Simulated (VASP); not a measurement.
# Al: geometry relaxation (part 1 of 2)

System: Al (P4/mmm, 1 atom in the cell).
Method: Kohn-Sham DFT of a periodic cell, PBE, VASP PAW PBE potentials, recommended, no spin polarisation (VASP 6.6.1).

The structure was made by a generator; it need not be a known phase. It belongs to a series of runs on one base structure; here: random cell by space group and Wyckoff sites (P4/mmm, No. 123).

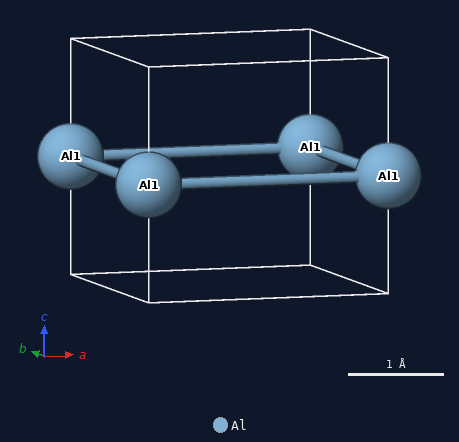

**Figure 1.** The starting structure (ball-and-stick view of the cell of the calculation, seen slightly off an axis; atoms are numbered from 1 in the order of the input).

Results in brief:

```tsv
quantity	value
outcome	converged
space group (tolerance 0.01 Å)	P4/mmm (123)
electrons treated	3
free energy	−3.3198 eV
Fermi energy	5.402 eV
gap on the k-point mesh	none (metallic)
pressure	−0.16 GPa
final volume	20.65 Å³
largest force (length of the vector) at the end	under 0.001 eV/Å
final cell	a = 2.836 Å, b = 2.836 Å, c = 2.567 Å, α = 90.00°, β = 90.00°, γ = 90.00°
hardware	1 thread of Intel Xeon (Sapphire Rapids), 64 GiB of memory available, shared host
wall time	5.6 s
peak memory	0.12 GiB
```

The volume changed by more than 5 % on the plane waves of the start, so the result carries a basis error; a second relaxation from the end is advised.

INCAR:
```
SYSTEM = Al
PREC = Accurate
ENCUT = 600
EDIFF = 1E-6
ISMEAR = 0
SIGMA = 0.1
LREAL = .False.
LASPH = .True.
NELM = 100
ALGO = Normal
ISIF = 3
LWAVE = .False.
LCHARG = .False.
GGA = PE
IBRION = 2
NSW = 90
EDIFFG = -0.04
```

KPOINTS:
```
regular mesh
0
Gamma
  6 6 6
  0 0 0
```

POSCAR:
```
Al
1.0
    2.6538481800      0.0000000000      0.0000000000
    0.0000000000      2.6538481800      0.0000000000
    0.0000000000      0.0000000000      2.5008975400
Al
1
Direct
    0.0000000000      0.0000000000      0.5000000000
```

Command:
```bash
cat potpaw_PBE.64/Al/POTCAR > POTCAR
mpirun -np 1 vasp_std > vasp.out
```

OSZICAR:
```
N       E                     dE             d eps       ncg     rms          rms(c)
DAV:   1    -0.893047111903E+00   -0.89305E+00   -0.10149E+03   400   0.430E+02
DAV:   2    -0.321806788477E+01   -0.23250E+01   -0.19835E+01   505   0.302E+01
DAV:   3    -0.323657226422E+01   -0.18504E-01   -0.18498E-01   590   0.378E+00
DAV:   4    -0.323665076960E+01   -0.78505E-04   -0.78505E-04   610   0.192E-01
DAV:   5    -0.323665082119E+01   -0.51588E-07   -0.52299E-07   590   0.493E-03    0.123E+00
DAV:   6    -0.322892183610E+01    0.77290E-02   -0.25702E-03   540   0.284E-01    0.722E-01
DAV:   7    -0.322421625417E+01    0.47056E-02   -0.59994E-03   465   0.437E-01    0.947E-02
DAV:   8    -0.322420366475E+01    0.12589E-04   -0.21252E-04   580   0.941E-02    0.169E-02
DAV:   9    -0.322419560827E+01    0.80565E-05   -0.17766E-05   580   0.243E-02    0.179E-02
DAV:  10    -0.322419575209E+01   -0.14382E-06   -0.70669E-07   395   0.641E-03
   1 F= -.32241958E+01 E0= -.32226013E+01  d E =-.322420E+01
       N       E                     dE             d eps       ncg     rms          rms(c)
DAV:   1    -0.333443686862E+01   -0.11024E+00   -0.15345E+00   435   0.717E+00    0.957E-01
DAV:   2    -0.332069794188E+01    0.13739E-01   -0.17339E-02   425   0.111E+00    0.405E-01
DAV:   3    -0.331234246766E+01    0.83555E-02   -0.84088E-03   430   0.471E-01    0.128E-01
DAV:   4    -0.331210959764E+01    0.23287E-03   -0.26268E-04   510   0.111E-01    0.892E-02
DAV:   5    -0.331209609814E+01    0.13500E-04   -0.15641E-05   455   0.236E-02    0.108E-02
DAV:   6    -0.331209619898E+01   -0.10084E-06   -0.39498E-07   255   0.514E-03
   2 F= -.33120962E+01 E0= -.33105989E+01  d E =-.879004E-01
       N       E                     dE             d eps       ncg     rms          rms(c)
DAV:   1    -0.331331594137E+01   -0.12198E-02   -0.16542E-02   440   0.775E-01    0.101E-01
DAV:   2    -0.331318900041E+01    0.12694E-03   -0.16593E-04   435   0.112E-01    0.403E-02
DAV:   3    -0.331310850252E+01    0.80498E-04   -0.68069E-05   435   0.437E-02    0.143E-02
DAV:   4    -0.331310527340E+01    0.32291E-05   -0.38507E-06   450   0.118E-02    0.943E-03
DAV:   5    -0.331310548782E+01   -0.21442E-06   -0.14561E-07   215   0.266E-03
   3 F= -.33131055E+01 E0= -.33116730E+01  d E =-.889097E-01
       N       E                     dE             d eps       ncg     rms          rms(c)
DAV:   1    -0.332396985618E+01   -0.10865E-01   -0.24014E-01   435   0.253E+00    0.283E-01
DAV:   2    -0.332116772454E+01    0.28021E-02   -0.43596E-03   420   0.468E-01    0.161E-01
DAV:   3    -0.331975780693E+01    0.14099E-02   -0.37447E-03   440   0.274E-01    0.181E-02
DAV:   4    -0.331976522973E+01   -0.74228E-05   -0.88653E-05   415   0.765E-02    0.144E-02
DAV:   5    -0.331976556523E+01   -0.33550E-06   -0.19551E-06   410   0.116E-02
   4 F= -.33197656E+01 E0= -.33181930E+01  d E =-.666008E-02
       N       E                     dE             d eps       ncg     rms          rms(c)
DAV:   1    -0.331989713916E+01   -0.13191E-03   -0.30162E-03   435   0.285E-01    0.339E-02
DAV:   2    -0.331985618398E+01    0.40955E-04   -0.58676E-05   435   0.532E-02    0.193E-02
DAV:   3    -0.331983573827E+01    0.20446E-04   -0.53207E-05   425   0.327E-02    0.210E-03
DAV:   4    -0.331983587979E+01   -0.14151E-06   -0.11988E-06   310   0.894E-03
   5 F= -.33198359E+01 E0= -.33182246E+01  d E =-.673039E-02
       N       E                     dE             d eps       ncg     rms          rms(c)
DAV:   1    -0.331984690685E+01   -0.11169E-04   -0.16264E-04   430   0.660E-02    0.802E-03
DAV:   2    -0.331984471352E+01    0.21933E-05   -0.32469E-06   400   0.125E-02    0.455E-03
DAV:   3    -0.331984366706E+01    0.10465E-05   -0.29298E-06   355   0.772E-03    0.452E-04
DAV:   4    -0.331984366589E+01    0.11652E-08   -0.79577E-08   205   0.238E-03
   6 F= -.33198437E+01 E0= -.33182431E+01  d E =-.673818E-02
```

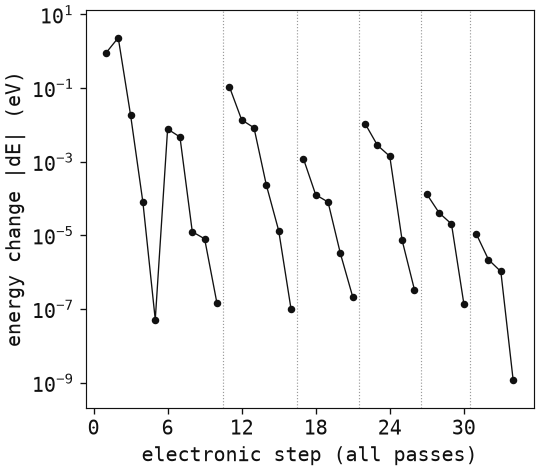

**Figure 2.** Convergence of the self-consistent field: energy change |dE| against the electronic step. Each stretch between dotted lines is the SCF of one geometry step of a relaxation. The 6 ionic steps take 4 to 10 electronic steps each. The density is held fixed in the first few steps, and dE rises again when its update begins.

Parts of OUTCAR:
```
SYSTEM = Al
   PREC = Accurate
   ENCUT = 600
   EDIFF = 1E-6
   ISMEAR = 0
   LREAL = .False.
   LASPH = .True.
   NELM = 100
   ISIF = 3
   GGA = PE
   IBRION = 2
   NSW = 90
   EDIFFG = -0.04

 ion  position               nearest neighbor table
   1  0.000  0.000  0.500-

  LATTYP: Found a simple tetragonal cell.
 ALAT       =     2.6538481800
 C/A-ratio  =     0.9423664695

  Lattice vectors:

 A1 = (   2.6538481800,   0.0000000000,   0.0000000000)
 A2 = (   0.0000000000,   2.6538481800,   0.0000000000)
 A3 = (   0.0000000000,   0.0000000000,   2.5008975400)

Analysis of symmetry for initial positions (statically):
=====================================================================
 Subroutine PRICEL returns:
 Original cell was already a primitive cell.

 Routine SETGRP: Setting up the symmetry group for a
 simple tetragonal supercell.

 Subroutine GETGRP returns: Found 16 space group operations
 (whereof 16 operations were pure point group operations)
 out of a pool of 16 trial point group operations.

The static configuration has the point symmetry D_4h.

Analysis of symmetry for dynamics (positions and initial velocities):
=====================================================================
 Subroutine PRICEL returns:
 Original cell was already a primitive cell.

 Routine SETGRP: Setting up the symmetry group for a
 simple tetragonal supercell.

 Subroutine GETGRP returns: Found 16 space group operations
 (whereof 16 operations were pure point group operations)
 out of a pool of 16 trial point group operations.

The dynamic configuration has the point symmetry D_4h.

 Subroutine INISYM returns: Found 16 space group operations
 (whereof 16 operations are pure point group operations),
 and found     1 'primitive' translations

----------------------------------------------------------------------------------------

                                     Primitive cell

  volume of cell :      17.6136

  direct lattice vectors                    reciprocal lattice vectors
     2.653848180  0.000000000  0.000000000     0.376811307  0.000000000  0.000000000
     0.000000000  2.653848180  0.000000000     0.000000000  0.376811307  0.000000000
     0.000000000  0.000000000  2.500897540     0.000000000  0.000000000  0.399856445

  length of vectors
     2.653848180  2.653848180  2.500897540     0.376811307  0.376811307  0.399856445

  position of ions in fractional coordinates (direct lattice)
     0.000000000  0.000000000  0.500000000

  ion indices of the primitive-cell ions
   primitive index   ion index
                 1           1

----------------------------------------------------------------------------------------

 KPOINTS: regular mesh

Automatic generation of k-mesh.
 Grid dimensions read from file:
 generate k-points for:    6    6    6

 Generating k-lattice:

  Cartesian coordinates                     Fractional coordinates (reciprocal lattice)
     0.062801884  0.000000000  0.000000000     0.166666667  0.000000000  0.000000000
     0.000000000  0.062801884  0.000000000     0.000000000  0.166666667  0.000000000
     0.000000000  0.000000000  0.066642741     0.000000000  0.000000000  0.166666667

  Length of vectors
     0.062801884  0.062801884  0.066642741

  Shift w.r.t. Gamma in fractional coordinates (k-lattice)
     0.000000000  0.000000000  0.000000000

 Subroutine IBZKPT returns following result:
 ===========================================

 Found     40 irreducible k-points:

 Following reciprocal coordinates:
            Coordinates               Weight
  0.000000  0.000000  0.000000      1.000000
  0.166667  0.000000  0.000000      4.000000
  0.333333  0.000000  0.000000      4.000000
  0.500000  0.000000  0.000000      2.000000
  0.166667  0.166667  0.000000      4.000000
  0.333333  0.166667  0.000000      8.000000
  0.500000  0.166667  0.000000      4.000000
  0.333333  0.333333  0.000000      4.000000
  0.500000  0.333333  0.000000      4.000000
  0.500000  0.500000  0.000000      1.000000
  0.000000  0.000000  0.166667      2.000000
  0.166667  0.000000  0.166667      8.000000
  0.333333  0.000000  0.166667      8.000000
  0.500000  0.000000  0.166667      4.000000
  0.166667  0.166667  0.166667      8.000000
  0.333333  0.166667  0.166667     16.000000
  0.500000  0.166667  0.166667      8.000000
  0.333333  0.333333  0.166667      8.000000
  0.500000  0.333333  0.166667      8.000000
  0.500000  0.500000  0.166667      2.000000
  0.000000  0.000000  0.333333      2.000000
  0.166667  0.000000  0.333333      8.000000
  0.333333  0.000000  0.333333      8.000000
  0.500000  0.000000  0.333333      4.000000
 [... further k-points ...]
   k-points           NKPTS =     40   k-points in BZ     NKDIM =     40   number of bands    NBANDS=      5
   number of dos      NEDOS =    301   number of ions     NIONS =      1
   total plane-waves  NPLWV =  11520
   dimension x,y,z NGX =    24 NGY =   24 NGZ =   20
   dimension x,y,z NGXF=    48 NGYF=   48 NGZF=   40
   ions per type =               1
   NGX,Y,Z   is equivalent  to a cutoff of  15.03, 15.03, 13.29 a.u.
   NGXF,Y,Z  is equivalent  to a cutoff of  30.07, 30.07, 26.59 a.u.
 SYSTEM =  Al
   PREC   = accura    normal or accurate (medium, high low for compatibility)
   ISTART =      0    job   : 0-new  1-cont  2-samecut
   ICHARG =      2    charge: 1-file 2-atom 10-const
   ISPIN  =      1    spin polarized calculation?
   LNONCOLLINEAR =      F non collinear calculations
   LSORBIT =      F    spin-orbit coupling
   LASPH  =      T    aspherical Exc in radial PAW
   ENCUT  =  600.0 eV  44.10 Ry    6.64 a.u.   5.30  5.30  4.99*2*pi/ulx,y,z
   NELM   =    100;   NELMIN=  2; NELMDL= -5     # of ELM steps
   EDIFF  = 0.1E-05   stopping-criterion for ELM
   LREAL  =      F    real-space projection
   EDIFFG = -.4E-01   stopping-criterion for IOM
   NSW    =     90    number of steps for IOM
   IBRION =      2    ionic relax: 0-MD 1-quasi-New 2-CG
   NFREE  =      1    steps in history (QN), initial steepest desc. (CG)
   ISIF   =      3    stress and relaxation
   ISYM   =      2    0-nonsym 1-usesym 2-fastsym
   POTIM  = 0.5000    time-step for ionic-motion
   TEBEG  =    0.0;   TEEND  =   0.0 temperature during run
   PSTRESS=    0.0 pullay stress
   NELECT =       3.0000    total number of electrons
   NUPDOWN=      -1.0000    fix difference up-down
   EMIN   =  10.00;   EMAX   =-10.00  energy-range for DOS
   EFERMI =   0.00;   METHOD = LEGACY
   ISMEAR =     0;   SIGMA  =   0.10  broadening in eV -4-tet -1-fermi 0-gaus
   EFERMI_NEDOS =   21; number of points for ismear=-14 and -15
   IALGO  =     38    algorithm
   IMIX   =      4    mixing-type and parameters
     AMIX     =   0.40;   BMIX     =  1.00
     AMIX_MAG =   1.60;   BMIX_MAG =  1.00
  volume/ion in A,a.u.               =      17.61       118.86
  Fermi-wavevector in a.u.,A,eV,Ry     =   0.907471  1.714871 11.204437  0.823503
  Thomas-Fermi vector in A             =   2.031282
   LORBIT       =      0    0 simple, 1 ext, 2 COOP (PROOUT), +10 PAW based schemes
   GGA     = PE    functional components
   LHFCALC =     F    Hartree Fock is set to
   AEXX    =    0.0000 exact exchange contribution
   IVDW    =     0    specifies the selected vdW correction
   LEPSILON=     F    determine dielectric tensor
   LRPA    =     F    only Hartree local field effects (RPA)
 conjugate gradient relaxation of ions
 non-spin polarized calculation
 Gauss-broadening in eV      SIGMA  =   0.10
  energy-cutoff  :      600.00
  volume of cell :       17.61
 maximum number of plane-waves:       610
 NGX is ok and might be reduce to    24
   NGX = 11   NGY = 11   NGZ =  9

--------------------------------------- Ionic step        1  -------------------------------------------

 number of electron       3.0000000 magnetization

 Free energy of the ion-electron system (eV)
  ---------------------------------------------------
  ext. energy  EPLUGINS =         0.00000000
  ---------------------------------------------------
  free energy    TOTEN  =        -3.22419575 eV

  energy without entropy =       -3.22100681  energy(sigma->0) =       -3.22260128

------------------------ aborting loop because EDIFF is reached ----------------------------------------

  FORCE on cell =-STRESS in cart. coord.  units (eV):
  Direction    XX          YY          ZZ          XY          YZ          ZX
  --------------------------------------------------------------------------------------
  -------------------------------------------------------------------------------------
  Total        1.2713468      1.2713468      1.0458338      0.0000000     -0.0000000      0.0000000
  in kB      115.6449184    115.6449184     95.1316902      0.0000000     -0.0000000      0.0000000
  external PRESSURE =     108.8071757 kB  Pullay stress =       0.0000000 kB

 VOLUME and BASIS-vectors are now :
```
